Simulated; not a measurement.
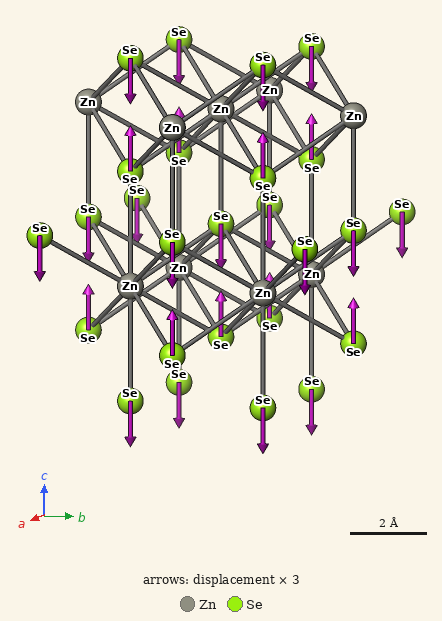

This is a relaxation of a crystal of ZnSe2 (built on the MoSi2 (C11b)_139 type) (coarse preliminary run). The starting structure is drawn; purple arrows show the displacements (the part carried along by the change of the cell is left out), 3 times their true length.

Style: ball-and-stick. Shown: the atoms within 5.8 Å of the atom that moves most (axes of the conventional cell (2 times the calculation's cell)), slightly off an axis. Lengths and directions refer to the drawn axes.

Case: MoSi2 (C11b) type (I4/mmm, No. 139).

The calculation used DFT PBE, scalar-relativistic, plane waves, PAW.

Input
```yaml
crystal:
  lattice:
    - [-1.8649739308, 1.8649739308, 4.575014174]
    - [1.8649739308, -1.8649739308, 4.575014174]
    - [1.8649739308, 1.8649739308, -4.575014174]
  atoms:
    - { symbol: Zn, position: [0.0, 0.0, 0.0] }
    - { symbol: Se, position: [0.665, 0.665, 0.0] }
    - { symbol: Se, position: [0.335, 0.335, 0.0] }
basis:
  ecutwfc: 420
kpoints:
  mp_grid: { grid: [6, 6, 6] }
hamiltonian:
  xc: pbe
scf:
  occupations: { method: gaussian, width: 0.1 }
  lower_state_search: "off"
output:
  forces: true
  stress: true
  eigenvalues: true
relax:
  adjacent_minimum: "off"
  f_tol: 0.04
  max_steps: 70
  cell: { stress_tol: 0.4 }
```

Launched with:
```bash
dft run input.yaml --threads 1 --pin off --max-ram 2560MiB --backend cpu --events-out ev --progress --plain --runs-dir out
```

> Describe the change and its energy.

The largest moves relative to the cell, 0.41 Å, are those of Se2 and Se3. Se2 goes along −c. Zn stays in place. The drawn cell changes as follows: a = b 3.730 → 3.618 Å (−3.0 %), c 9.150 → 9.967 Å (+8.9 %); the volume changes by +2.5 %. Among the contacts that change: Zn1–Se2 3.065 → 3.753 Å, Se2–Se3 3.020 → 2.461 Å, Se2–Se3 (another image) 3.062 → 3.593 Å, Zn1–Se2 (another image) 3.039 → 2.839 Å. The space group stays I4/mmm (No. 139). After 7 accepted moves (9 points after the start) the energy has fallen by 202 meV per atom. The largest force component goes from 0.99 to 0.0038 eV/Å. The pressure goes from −4.50 to 0.00 GPa. The line search rejected the trial step at point 2 of the run, counted from 0. At 1 point the geometry stayed and the basis and grid were re-selected for the new cell (energy shift of 0.2 meV per atom at most each time).

Run time: the PBE cell relaxation behind this (3 atoms in its input) took 32 s of wall time on one thread of Arm Neoverse V1, with a peak memory of 0.36 GiB. The host was shared, and the program was a development build.
